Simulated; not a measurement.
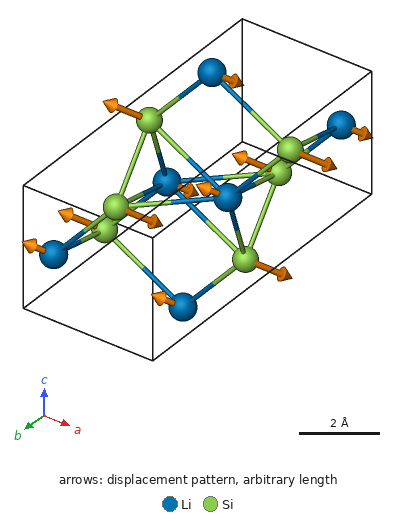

The lowest optical mode of a crystal of LiSi (a generated structure), space group Cmcm (No. 63), at the zone centre. The orange arrows are the displacements of the atoms (eigenvector over the root of the mass), of arbitrary overall length and sign. The picture is a ball-and-stick view of the conventional cell (2 times the calculation's cell), seen from a free direction. Lengths and directions refer to the drawn axes.

Method: DFT PBE, scalar-relativistic, plane waves, PAW.

The input:
```yaml
crystal:
  lattice:
    - [2.0058332668, -4.6519978265, 0.0]
    - [2.0058332668, 4.6519978265, 0.0]
    - [0.0, 0.0, 3.7056973653]
  atoms:
    - { symbol: Li, position: [0.1383583597, 0.8616416403, 0.25] }
    - { symbol: Li, position: [0.8616416403, 0.1383583597, 0.75] }
    - { symbol: Si, position: [0.5758577248, 0.4241422752, 0.75] }
    - { symbol: Si, position: [0.4241422752, 0.5758577248, 0.25] }
basis:
  ecutwfc: 420
kpoints:
  mp_grid: { grid: [12, 12, 12] }
hamiltonian:
  xc: pbe
scf:
  occupations: { method: fermi_dirac, width: 0.15 }
output:
  eigenvalues: true
phonons:
  method: dfpt
  eigenvectors: true
  qmesh: [2, 2, 2]
  temperatures: { t_max: 1000, t_step: 100 }
  qpath:
    path:
      - [[0.0, 0.0, 0.0], [-0.5, 0.5, 0.0], [-0.29647835, 0.70352165, 0.0]]
      - [[0.29647835, 0.29647835, 0.0], [0.0, 0.0, 0.0], [0.0, 0.0, 0.5], [0.29647835, 0.29647835, 0.5]]
      - [[-0.29647835, 0.70352165, 0.5], [-0.5, 0.5, 0.5], [-0.5, 0.5, 0.0]]
      - [[0.0, 0.0, 0.0], [0.0, 0.5, 0.0], [0.0, 0.5, 0.5], [0.0, 0.0, 0.5], [-0.5, 0.5, 0.5]]
    npoints: 8
```

Command:
```bash
dft run input.yaml --threads 1 --pin off --max-ram 2560MiB --backend cpu --events-out ev --progress --plain --runs-dir out
```

The frequencies depend somewhat on the k-mesh and the smearing.

### Is this crystal at a minimum with respect to the drawn distortion?

Yes: this softest mode has a real frequency, and so have all others here. That speaks for this wave vector alone: the rest of the zone isn't judged here. This is the B₁g mode at 181 cm⁻¹, the lowest optical level, Raman-active by symmetry. All motion is along a; atoms of one kind move against one another, with no net shift of any sublattice; the kinetic energy is shared as Si 92 %, Li 8 %.

The PBE phonon run behind this took 14 min on one thread of Arm Neoverse V2, with a peak memory of 1.2 GiB. The host was shared, and the program was a development build.
